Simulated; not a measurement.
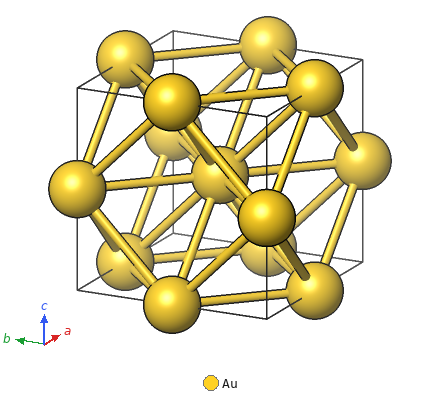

The structure; the drawing may span several cells.

Structure (in its standard cell), coordinates from a relaxation with DFT PBE, scalar-relativistic, plane waves, PAW; the starting structure was generated, so it need not be a known form of this composition:

```cif
data_structure
_symmetry_space_group_name_H-M 'Fm-3m'
_symmetry_Int_Tables_number 225
_cell_length_a 4.1584
_cell_length_b 4.1584
_cell_length_c 4.1584
_cell_angle_alpha 90.000
_cell_angle_beta 90.000
_cell_angle_gamma 90.000
_cell_volume 71.91
loop_
_atom_site_label
_atom_site_type_symbol
_atom_site_symmetry_multiplicity
_atom_site_Wyckoff_symbol
_atom_site_fract_x
_atom_site_fract_y
_atom_site_fract_z
_atom_site_occupancy
Au1 Au 4 b 0.50000 0.00000 0.00000 1
```

Q: Predict the [110] zone-axis pattern (200 kV, kinematic, B = 0.3 Å²).

A: The spots form a centred rectangular net with both shortest vectors at d = 2.40 Å, 70.5° apart. They are -1 1 -1 and -1 1 1. The pattern has symmetry 2mm. The lattice centring (F) removes all reflections that break h + k = 2n, h + l = 2n.

Strongest reflections with d > 0.80 Å, one of each family (|F|² from tabulated Gaussian fits of the electron scattering factors, times a small damping for the curvature of the Ewald sphere):

| hkl | d (Å) | I (strongest = 100) |
| --- | --- | --- |
| 1 -1 1 | 2.401 | 100 |
| 0 0 2 | 2.079 | 82 |
| 2 -2 0 | 1.470 | 44 |
| 1 -1 3 | 1.254 | 31 |
| 2 -2 2 | 1.200 | 28 |
| 0 0 4 | 1.040 | 20 |

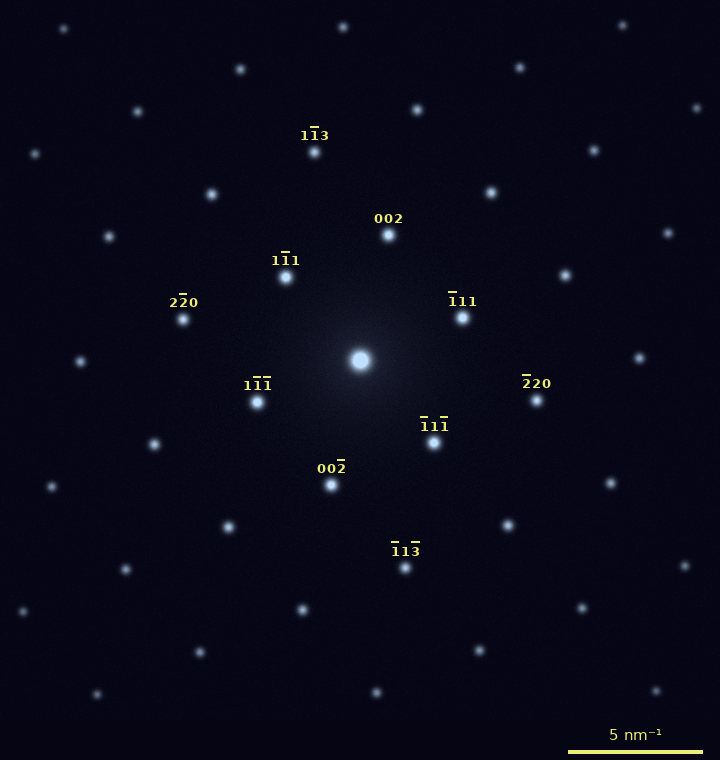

Calculated pattern, seen from the source side with [110] pointing towards the source.

Timing: the PBE cell relaxation behind this needed 4.5 min of wall time on one thread (processor not recorded). The program was a development build.
